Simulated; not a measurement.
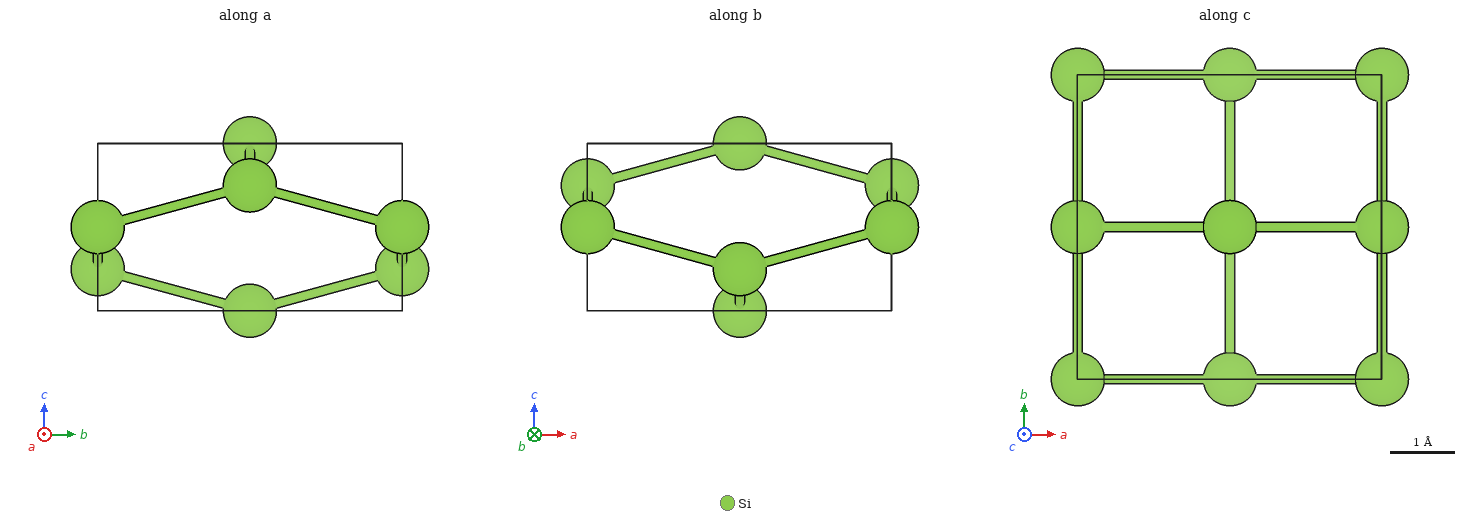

The image is a ball-and-stick drawing of a crystal, viewed along the a axis, along the b axis and along the c axis. Lines trace the edges of the drawn cell (a repeat of the simulation cell).

Lattice parameters: a = 4.813 Å, b = 4.817 Å, c = 2.649 Å, α = 90.00°, β = 90.00°, γ = 90.00°. Put a along x and b in the xy plane.

> Reconstruct the structure as a POSCAR file, with free fractional coordinates to two decimals.

```
Si
1.0
     4.813    0.000    0.000
     0.000    4.817    0.000
     0.000    0.000    2.649
Si
4
Direct
  0.00 0.00 0.50
  0.50 0.00 0.25
  0.50 0.50 0.00
  0.00 0.50 0.75
```

The model was built from a structure type filled with this element by a generator (whether the element takes this form wasn't checked). Relaxation method: DFT PBE, scalar-relativistic, plane waves, PAW.

Time and hardware: the PBE cell relaxation behind this (2 atoms in its input) took 3.9 min (wall time) on one thread of Arm Neoverse V2, with a peak memory of 0.88 GiB. The host was shared with other jobs. The program was a development build.
